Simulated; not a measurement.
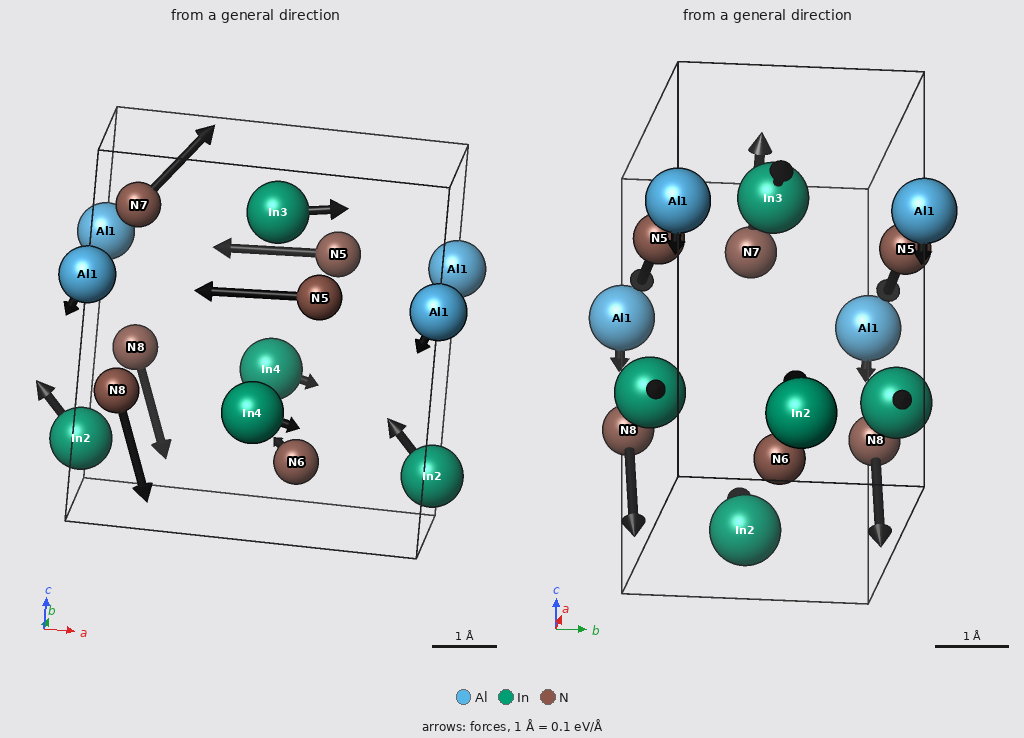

View from two general directions, drawn as a spheres-only model. The lines enclose the simulation cell; boundary atoms appear with their images. The arrows are the computed forces on the atoms.

System: AlIn₃N₄. All computed values are from DFT, HSE06, plane waves, PAW. Settings: an energy cutoff of 420 eV, a 4×4×4 grid in reciprocal space, no spin polarisation.

Is this an equilibrium geometry?

Answer. No. The atoms still feel forces of up to about 0.16 eV/Å, above a usual threshold of 0.01 to 0.03 eV/Å.

Provenance: a structure type filled with these elements by a generator (whether the compound takes this form wasn't checked). Earlier steps of the study, as a rule a relaxation of our own, may have changed the cell and positions, so they can lie some per cent off the listed ones. It was the input of a calculation with the program.

The HSE06 single point behind this (8 atoms in its input) needed 75 s of wall time on 4 threads of Intel Xeon 6975P-C (Granite Rapids), with a peak memory of 2.9 GiB. The host was shared with other jobs. The program was a development build.
